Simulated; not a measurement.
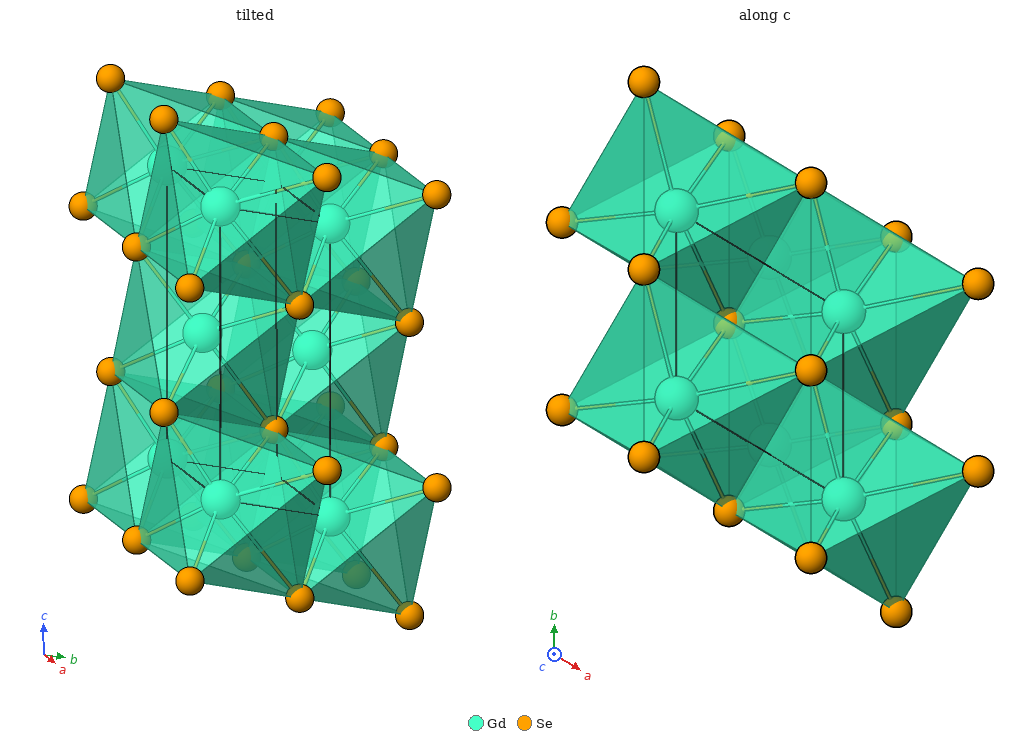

A polyhedral rendering, viewed slightly off an axis and along the c axis. The edges of the unit cell are marked. A few atoms beyond the faces are included. Cell: a = 4.10 Å, b = 4.11 Å, c = 7.12 Å, α = 106.53°, β = 90.15°, γ = 119.66°.

It derives from a structure type known for this compound. The cell was then strained or its atoms displaced on purpose. The program was used for an electronic-structure calculation on it.

### Characterise what is shown.

The structure is one of GdSe. The structure is triclinic, space group P1. It is a distorted form of a face-centred cubic structure, space group Fm-3m (No. 225) within 0.45 Å: rock salt (NaCl type). The cell has 4 atoms, namely 2 Gd, 2 Se. The polyhedra are GdSe6 octahedra; they share corners and edges. Gd bonds to six Se in a distorted octahedral arrangement at about 2.6 to 3.2 Å. Se sits among six Gd in a distorted octahedral arrangement at about 2.6 to 3.2 Å.

The calculation: DFT PBE, scalar-relativistic, plane waves, PAW, with plane waves up to 420 eV, k-points about 0.19 Å⁻¹ apart, Gaussian smearing of 0.05 eV, collinear spins.

### Which atoms carry magnetic moments in this run, and how do they order?

The state reached is antiferromagnetic. Sizes: Gd 6.8 μB; net moment 0.0 μB in the run's cell of 4 atoms.

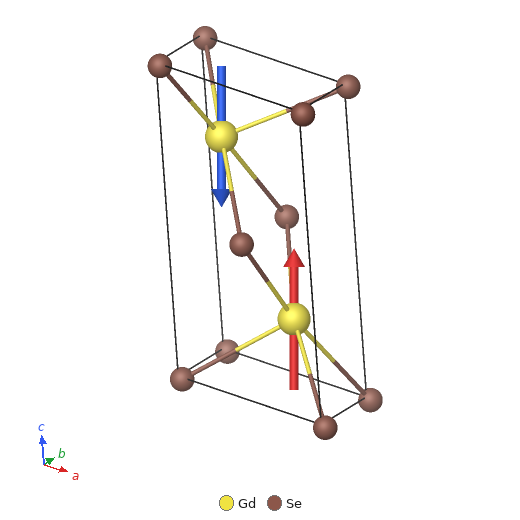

Site moments above 0.25 μB as arrows, small induced ones on non-metal atoms left out (red along the largest or up, blue against, purple across). The run's cell of 4 atoms is drawn in a reduced setting, so axes and origin can differ from the first picture.

### What does the calculation say: metal or gapped?

No gap: in this calculation bands cross the Fermi level.

### Is this the optimised geometry for these settings?

No. The largest force is 2.14 eV/Å, on Gd. The pressure is 3.5 GPa, so the cell would expand. The stress isn't hydrostatic: its largest component is 6.4 GPa in size.

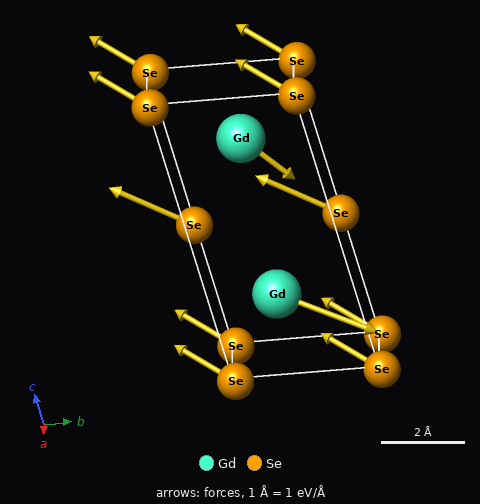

The forces as arrows. The run's cell of 4 atoms is drawn in a reduced setting, so axes and origin can differ from the first picture.

Time and hardware: a run of the PBE single point behind this (4 atoms in its input) needed 1.9 min on 2 threads of Intel Xeon 6975P-C (Granite Rapids), with a peak memory of 1.8 GiB. The command was `dft run input.yaml --threads 2 --pin off --max-ram 3072MiB --backend cpu --events-out ev --progress --plain --runs-dir out`. The host was shared, and the program was a development build.
